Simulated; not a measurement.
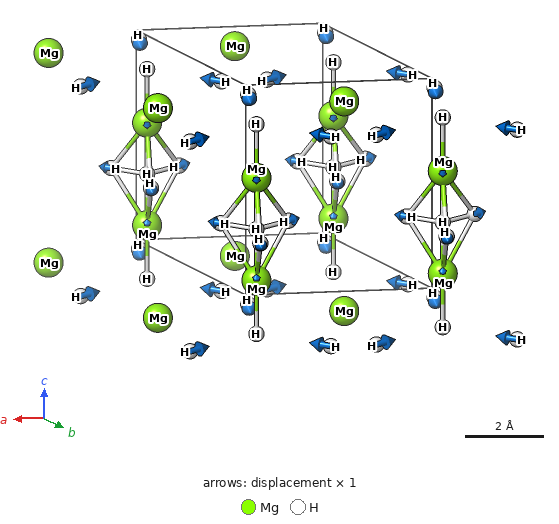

This is a relaxation of solid Mg3H8 (a generated structure, set up in P-6m2) (coarse preliminary run). The starting structure is drawn; blue arrows show the displacements (the part carried along by the change of the cell is left out), at their true length.

Style: ball-and-stick. Shown: the cell of the calculation, repeated 2 × 2 × 1 with one cell outlined, from a free direction.

Theory: DFT PBE, scalar-relativistic, plane waves, PAW.

The input:
```yaml
crystal:
  lattice:
    - [4.80602844, 0.0, 0.0]
    - [-2.40301422, 4.16214272, 0.0]
    - [0.0, 0.0, 5.77535588]
  atoms:
    - { symbol: Mg, position: [0.33333333, 0.66666667, 0.74450327] }
    - { symbol: Mg, position: [0.33333333, 0.66666667, 0.25549673] }
    - { symbol: Mg, position: [0.66666667, 0.33333333, 0.0] }
    - { symbol: H, position: [0.45474908, 0.54525092, 0.5] }
    - { symbol: H, position: [0.45474908, 0.90949815, 0.5] }
    - { symbol: H, position: [0.09050185, 0.54525092, 0.5] }
    - { symbol: H, position: [0.33333333, 0.66666667, 0.5] }
    - { symbol: H, position: [0.08125192, 0.91874808, 0.0] }
    - { symbol: H, position: [0.08125192, 0.16250384, 0.0] }
    - { symbol: H, position: [0.83749616, 0.91874808, 0.0] }
    - { symbol: H, position: [0.33333333, 0.66666667, 0.0] }
basis:
  ecutwfc: 420
kpoints:
  mp_grid: { grid: [6, 6, 4] }
hamiltonian:
  xc: pbe
scf:
  occupations: { method: gaussian, width: 0.1 }
  lower_state_search: "off"
output:
  forces: true
  stress: true
  eigenvalues: true
relax:
  adjacent_minimum: "off"
  f_tol: 0.04
  max_steps: 70
  cell: { stress_tol: 0.4 }
```

Run as
```bash
dft run input.yaml --threads 1 --pin off --max-ram 2560MiB --backend cpu --events-out ev --progress --plain --runs-dir out
```

Q: Which element moves most?

A: Hydrogen: up to 0.63 Å, against 0.18 Å for magnesium.

Q: Describe the change and its energy.

A: After 12 accepted moves (14 points after the start) the energy has fallen by 392 meV per atom. Largest force component: 3 eV/Å at the start, 0.023 eV/Å at the end. The pressure goes from 16.11 to 0.15 GPa. The SCF was repeated twice at an unchanged geometry on a basis and grid sized afresh for the cell, which shifted the energy by 7.8 meV per atom at most. The largest moves relative to the cell, 0.63 Å, are those of H8, H9 and H10. H10 goes along [−2 −1 0]. By element the largest moves are H 0.63 Å, Mg 0.18 Å. The drawn cell changes as follows: a = b 4.806 → 4.116 Å (−14.4 %), c 5.775 → 7.843 Å (+35.8 %); the volume changes by −0.4 %. Some distances before and after: Mg1–H11 1.476 → 2.188 Å, Mg3–H10 2.506 → 2.058 Å, Mg1–H4 1.737 → 2.126 Å, Mg1–H7 1.412 → 1.734 Å. New near contacts form: Mg3–H10 (2.51 → 2.06 Å), Mg3–H8 (2.51 → 2.06 Å), Mg3–H9 (2.51 → 2.06 Å). The space group stays P-6m2 (No. 187).

The PBE cell relaxation behind this (11 atoms in its input) took 1.8 min on one thread of Arm Neoverse V1, with a peak memory of 0.35 GiB. The host was shared with other jobs. The program was a development build.
